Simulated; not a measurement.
## Al4Ni: geometry relaxation (part 2 of 2)

Continued. System: Al4Ni (P6/mmm, 5 atoms in the cell). Method: DFT PBE, scalar-relativistic, plane waves, PAW, no spin polarisation; cutoff 420 eV, 12×12×8 k-mesh, Gaussian smearing of 0.1 eV. The structure was made by a generator, so it may or may not be a known phase.

Geometry of the input (Å; fractional positions):
```
4.3474  0.0000  0.0000
-2.1737  3.7649  0.0000
0.0000  0.0000  5.3707
Al 0.3333  0.6667  0.2490
Al 0.3333  0.6667  0.7510
Al 0.6667  0.3333  0.7510
Al 0.6667  0.3333  0.2490
Ni 0.0000  0.0000  0.5000
```

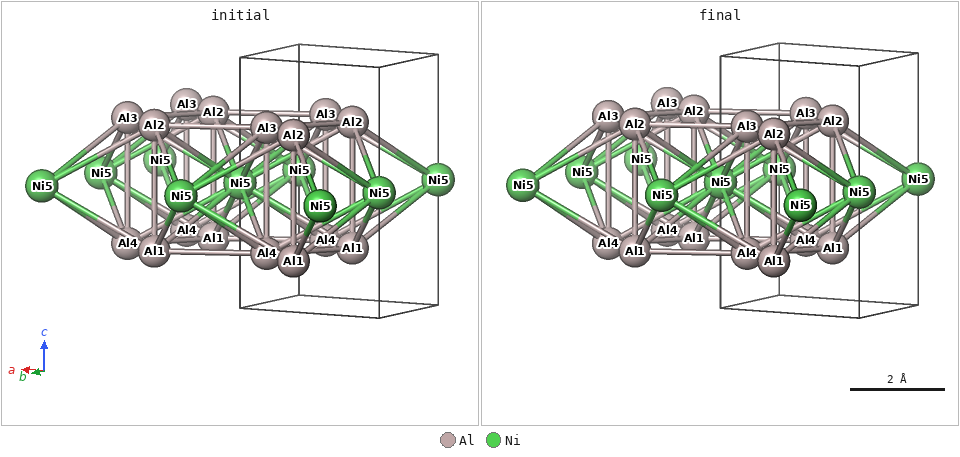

Fig. 1: Before (left) and after (right) the relaxation, at one scale (ball-and-stick view of the cell of the calculation, repeated 2 × 2 × 1, seen at an oblique angle). The largest moves relative to the cell, 0.005 Å, are those of Al1, Al2, Al3 and Al4. Ni stays in place. The drawn cell changes at constant volume: a = b 4.347 → 4.336 Å (−0.3 %), c 5.371 → 5.398 Å (+0.5 %). Among the contacts that change: Al1–Al2 2.697 → 2.719 Å, Al1–Al4 2.510 → 2.504 Å. The space group stays P6/mmm (No. 191). After 2 geometry steps the energy has fallen by 2.7 meV per cell of the calculation. The largest force component goes from 0.067 to 0.0058 eV/Å. Pressure: −0.10 GPa at the start and −0.02 GPa at the end. A last SCF at the same geometry on a re-selected plane-wave basis shifts the energy by next to nothing (0.0 meV per cell of the calculation). (Atoms are counted from 1 in the order of the input.)

```
basis re-selected at this cell: Δ(F+E_penalty+E_count) = -6.589e-6 eV, ΔP = +0.001 GPa vs the last step (what re-selecting the basis moved, of the pressure what is left beyond the Pulay correction that the steps carried, after the strain that the cell walked since its last selection, with what the two solves' SCF thresholds leave and, on support functions, any second-order correction that the steps lacked; it is no measure of the basis error at this ecutwfc). The dense FFT grid was sized anew with the basis: this SCF ran on 30×30×40 points, the steps before it on 30×30×36, so part of this shift can come from that change (see relax.cell in the input reference). This SCF's stress stands 4.12e-2 GPa from its target on what of the cell is left free (relax.cell.stress_tol is 5.00e-2 GPa) and its largest allowed force component is 5.75e-3 eV/Å (relax.f_tol is 1.00e-2 eV/Å): within both
SCF converged after 6 iterations
Free energy (F): -7988.691999 eV
Harris-Foulkes:  -7988.691999 eV  (|F-HF|=2.73e-12)
Internal energy: -7988.683492 eV  (E = F + TS)
E sigma→0 (E₀):  -7988.687746 eV
Entropy (-TS):   -0.008507 eV (-1.701 meV/atom)
Fermi energy:    7.590960 eV
--- Per-component energies (eV) ---
  E_band       = -431.305746
  E_kinetic    = 370.894365
  E_local      = -5808.442474  (includes V_loc(G=0)·N_el)
  E_nonlocal   = 683.762259
  E_hartree    = 2546.645208
  E_xc         = -240.712365
  E_vxc        = -220.983660  (∫ρ·V_xc dr)
  E_paw        = -3504.789361  (= ΣΔE_a)
  E_vpaw       = -549.827307  (= ΣTr[D̂ρ^β])
  E_aug_tail   = 0.000510  (compensation charges beyond the density's cutoff)
  E_ewald      = -2036.041634
  E_smearing   = -0.008507  (= −TS)
  E_closure    = -0.000000  (closes the sum)
  Σ components = -7988.691999   (vs F -7988.691999, Δ=0.00e0)
--- Forces (eV/Å), atoms counted from 1 ---
  atom   1  Al    -0.00000000    -0.00000000     0.00575438
  atom   2  Al    -0.00000000    -0.00000000    -0.00575438
  atom   3  Al     0.00000000     0.00000000    -0.00575438
  atom   4  Al    -0.00000000     0.00000000     0.00575438
  atom   5  Ni     0.00000000     0.00000000     0.00000000
  max |Σ_I F_I| component: 2.08e-17 eV/Å
--- Stress (GPa, compression-positive) ---
       -0.041214       0.000000       0.000000
       -0.000000      -0.041214       0.000000
        0.000000       0.000000       0.019221
  P = ⅓ Tr σ = -0.0211 GPa (-0.211 kbar)
--- Band table (eV; the first three rows and the last of 95) ---
  k-point 0: bands = ["-95.4859", "-55.9283", "-55.9283", "-55.8128", "-2.5390", "2.1582", "2.7631", "4.7612", "4.7612", "5.7459", "5.7459", "6.3029", "7.4424", "7.6729", "7.6729", "8.4750", "8.4750", "9.7951", "9.7951", "10.5601"]
  k-point 1: bands = ["-95.4859", "-55.9283", "-55.9283", "-55.8128", "-2.4646", "1.3189", "3.7035", "4.7844", "4.7844", "5.7363", "5.7363", "6.3434", "7.5145", "7.6685", "7.6685", "8.5471", "8.5471", "9.5855", "9.5855", "10.3277"]
  k-point 2: bands = ["-95.4859", "-55.9283", "-55.9283", "-55.8128", "-2.2457", "0.3728", "4.8432", "4.8432", "4.8708", "5.7139", "5.7139", "6.5422", "7.6555", "7.6555", "7.7279", "8.7426", "8.7426", "9.1806", "9.1806", "9.7927"]
  k-point 94: bands = ["-95.4859", "-55.9283", "-55.9283", "-55.8128", "1.2394", "1.2394", "1.7606", "1.7606", "3.0924", "4.4059", "5.9265", "5.9265", "6.0246", "6.0246", "6.0656", "10.9362", "10.9362", "11.2056", "11.2056", "11.8544"]
--- Relaxed structure (3 steps of the walk, 3 accepted, 1 SCFs on fresh bases) ---
  F+E_penalty+E_count = -7988.69199913 eV   max|allowed force component| = 5.754e-3 eV/Å   (the final SCF, on the basis selected at the relaxed cell)
  cell:  # Å, volume = 87.8972 Å³
    - [4.336284174593063, 0.0, 0.0]
    - [-2.1681420872965314, 3.755332253226028, 0.0]
    - [0.0, 0.0, 5.3977039763838]
  atoms:
    - { symbol: Al, position: [0.33333333333333326, 0.6666666666666665, 0.2481108512950594] }
    - { symbol: Al, position: [0.33333333333333326, 0.6666666666666665, 0.7518891487049404] }
    - { symbol: Al, position: [0.6666666666666666, 0.33333333333333326, 0.7518891487049404] }
    - { symbol: Al, position: [0.6666666666666666, 0.33333333333333326, 0.2481108512950594] }
    - { symbol: Ni, position: [1.2620309566209247e-35, -7.246897793739478e-36, 0.49999999999999994] }
```

**Trajectory as extended XYZ (Å, eV, eV/Å), 4 frames, from step=1 to step=4**
```
5
Lattice="4.3474 0.0000 0.0000 -2.1737 3.7649 0.0000 0.0000 0.0000 5.3707" Properties=species:S:1:pos:R:3:forces:R:3 step=1 energy=-7988.68933 pressure_GPa=-0.10
Al    0.0000    2.5099    1.3371    0.0000   0.0000  -0.0672
Al    0.0000    2.5099    4.0336    0.0000   0.0000   0.0672
Al    2.1737    1.2550    4.0336    0.0000   0.0000   0.0672
Al    2.1737    1.2550    1.3371    0.0000   0.0000  -0.0672
Ni    0.0000    0.0000    2.6854    0.0000   0.0000   0.0000
5
Lattice="4.3363 0.0000 0.0000 -2.1681 3.7553 0.0000 0.0000 0.0000 5.3992" Properties=species:S:1:pos:R:3:forces:R:3 step=2 energy=-7988.69178 pressure_GPa=-0.05
Al    0.0000    2.5035    1.3373    0.0000   0.0000   0.0373
Al    0.0000    2.5035    4.0619    0.0000   0.0000  -0.0373
Al    2.1681    1.2518    4.0619    0.0000   0.0000  -0.0373
Al    2.1681    1.2518    1.3373    0.0000   0.0000   0.0373
Ni    0.0000    0.0000    2.6996    0.0000   0.0000   0.0000
5
Lattice="4.3363 0.0000 0.0000 -2.1681 3.7553 0.0000 0.0000 0.0000 5.3977" Properties=species:S:1:pos:R:3:forces:R:3 step=3 energy=-7988.69199 pressure_GPa=-0.02
Al    0.0000    2.5036    1.3392    0.0000   0.0000   0.0058
Al    0.0000    2.5036    4.0585    0.0000   0.0000  -0.0058
Al    2.1681    1.2518    4.0585    0.0000   0.0000  -0.0058
Al    2.1681    1.2518    1.3392    0.0000   0.0000   0.0058
Ni    0.0000    0.0000    2.6989    0.0000   0.0000   0.0000
5
Lattice="4.3363 0.0000 0.0000 -2.1681 3.7553 0.0000 0.0000 0.0000 5.3977" Properties=species:S:1:pos:R:3:forces:R:3 step=4 energy=-7988.69200 pressure_GPa=-0.02
Al    0.0000    2.5036    1.3392    0.0000   0.0000   0.0058
Al    0.0000    2.5036    4.0585    0.0000   0.0000  -0.0058
Al    2.1681    1.2518    4.0585    0.0000   0.0000  -0.0058
Al    2.1681    1.2518    1.3392    0.0000   0.0000   0.0058
Ni    0.0000    0.0000    2.6989    0.0000   0.0000   0.0000
```

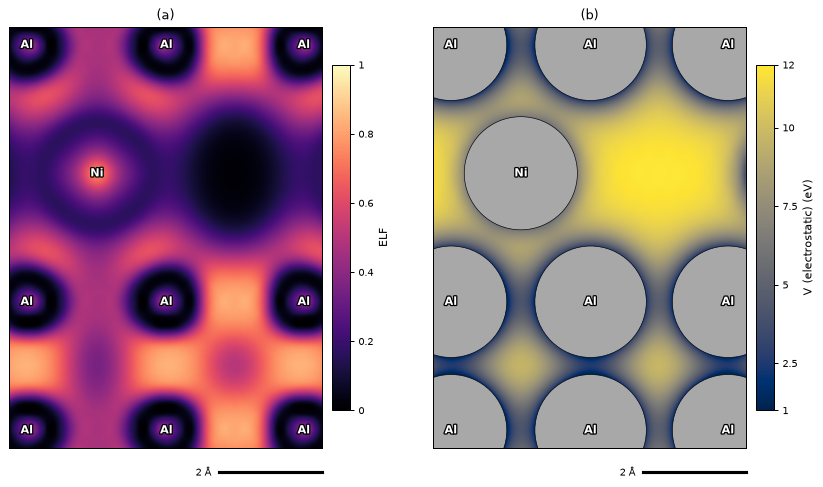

Fig. 2: (a) electron localisation function; (b) electrostatic potential (local pseudopotential plus Hartree) felt by an electron on the (110) plane of the conventional cell. Grey discs, where drawn, cover atomic cores. Atoms in the plane: Al and Ni. Al–Al (2.50 Å): the ELF peaks at about 0.85 between the atoms (localised, shared-pair bonding). Al–Al (2.72 Å): the ELF is about 0.45 at the midpoint, which marks nearly free electrons, as in a simple metal. The strong features right at Ni lie inside the PAW spheres (semicore, d or f shells) and say nothing about bonding. Outside the cores the potential energy rises away from the atoms and is highest about 2.7 Å from the nearest atoms; outside the discs it spans about 11 eV, and its zero is arbitrary. The plotted fields are those of the smooth pseudo-waves, so they aren't physical inside the PAW spheres.

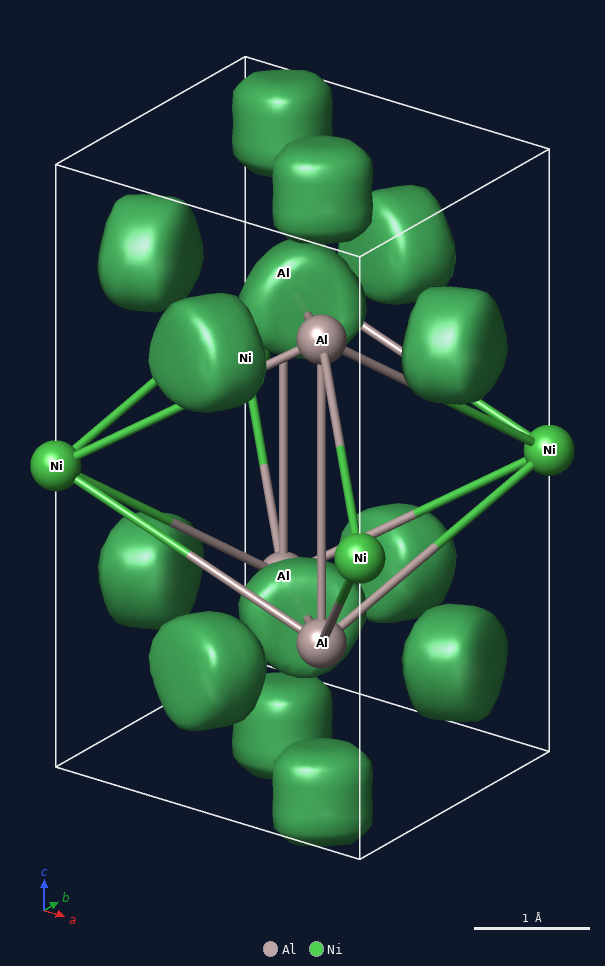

Fig. 3: Isosurface of the ELF at 0.75 (green), seen slightly off an axis. Core shells and regions of very low density are left out. Sticks mark near contacts. The outline is the cell set on symmetry axes. The ELF exceeds this value in eight regions between bonded Al–Al atoms (shared pairs), counted in one cell of 5 atoms. Al–Ni (2.85 Å): the ELF is about 0.45 at the midpoint, as expected for nearly free electrons, as in a simple metal.

**Results in brief**

| quantity | value |
| --- | --- |
| outcome | converged |
| space group (tolerance 0.01 Å) | P6/mmm (191) |
| electrons treated | 30 |
| free energy | −7988.6920 eV |
| Fermi energy | 7.591 eV |
| gap on the k-point mesh | none (metallic) |
| pressure | −0.02 GPa |
| final volume | 87.90 Å³ |
| largest force (length of the vector) at the end | 0.006 eV/Å |
| final cell | a = 4.336 Å, b = 4.336 Å, c = 5.398 Å, α = 90.00°, β = 90.00°, γ = 120.00° |
| wall time | 84 s |
| peak memory | 0.45 GiB |

**Remarks**

The run has no spin polarisation, so a magnetic state may lie lower.

Hardware: one thread of Arm Neoverse N1. The host was shared, and the program was a development build.
